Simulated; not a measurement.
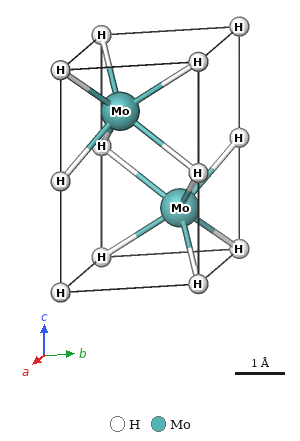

Normal modes of a crystal of MoH (a generated structure), space group P6₃/mmc (No. 194), at the zone centre. Style: ball-and-stick. Shown: the cell of the calculation, slightly off an axis.

Computed with an electronic-structure code, DFT PBE, scalar-relativistic, plane waves, PAW. Settings: plane-wave cutoff 420 eV; k-point mesh 18 × 18 × 10; occupations fermi dirac; smearing width 0.15 eV; no spin polarisation.

The frequencies depend somewhat on the k-mesh and the smearing.

Give the spectrum at this point.

Answer. The calculation's cell holds 4 atoms, so there are 9 optical modes, in 6 levels. The optical modes span E₂g + B₁g + A₂u + E₁u + E₂u + B₂u. No level is unstable.

```csv
level,symmetry,frequency (cm⁻¹),activity
1,E₂g,169,Raman-active
2,B₁g,197,silent
3,A₂u,724,infrared-active
4,E₁u,777,infrared-active
5,E₂u,875,silent
6,B₂u,1050,silent
```

In this calculation the crystal has no gap, so free carriers would screen its infrared response.

The displacement patterns (one member of each degenerate set):

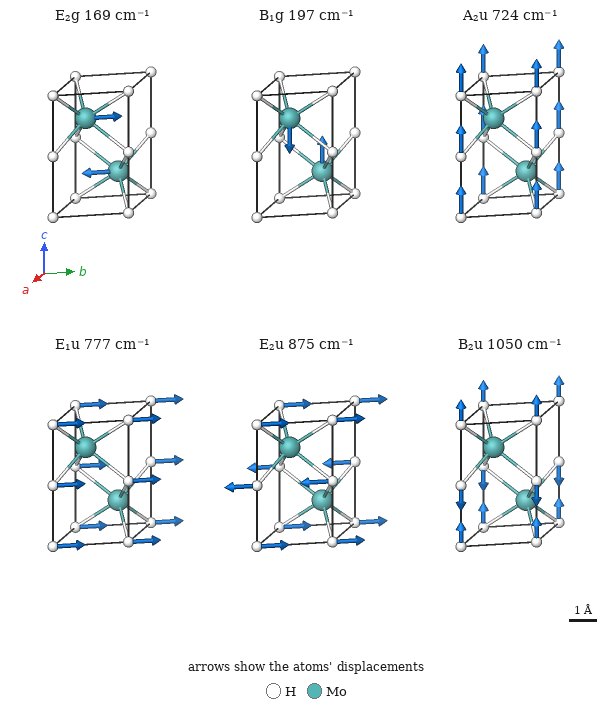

Cost: the PBE phonon run behind this took 6.8 min on one thread of Intel Xeon at 2.5 GHz (Skylake/Cascade Lake), with a peak memory of 1.8 GiB. The command was `dft run input.yaml --threads 1 --pin off --max-ram 2560MiB --backend cpu --events-out ev --progress --plain --runs-dir out`. The host was shared, so the time is rough. The program was a development build.
